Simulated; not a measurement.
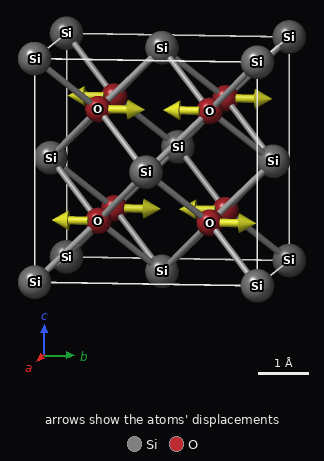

One vibrational mode of solid SiO$_{2}$ (a generated structure) at a fixed volume at the zone centre. Displacements are drawn as yellow arrows; their common scale and sign are arbitrary. A ball-and-stick model of the conventional cell (4 times the calculation's cell), seen from a free direction. Lengths and directions refer to the drawn axes.

Theory: DFT LDA, scalar-relativistic, plane waves, PAW.

Input file:
```yaml
crystal:
  lattice:
    - [0.0, 2.254, 2.254]
    - [2.254, 0.0, 2.254]
    - [2.254, 2.254, 0.0]
  atoms:
    - { symbol: Si, position: [0.0, 0.0, 0.0] }
    - { symbol: O, position: [0.25, 0.25, 0.25] }
    - { symbol: O, position: [0.75, 0.75, 0.75] }
basis:
  ecutwfc: 420
kpoints:
  mp_grid: { grid: [10, 10, 10] }
hamiltonian:
  xc: lda
scf:
  occupations: { method: fixed }
output:
  eigenvalues: true
phonons:
  method: dfpt
  dielectric: true
  rigid_motions: translations
  eigenvectors: true
```

Launched with:
```bash
dft run input.yaml --threads 1 --pin off --max-ram 1228MiB --backend cpu --events-out ev --progress --plain --runs-dir out
```

Frequencies are those without the non-analytic (LO–TO) term.

Question: Describe the mode and give its frequency.

Answer: This is the T₂g mode (triply degenerate; one member of the set is drawn) at 76.7 meV, the highest optical level, Raman-active by symmetry. The Si atoms stay at rest; all motion is along b; atoms of one kind move against one another, with no net shift of their sublattice.

The LDA phonon run behind this needed 1.7 min of wall time on one thread (processor not recorded). The program was a development build.
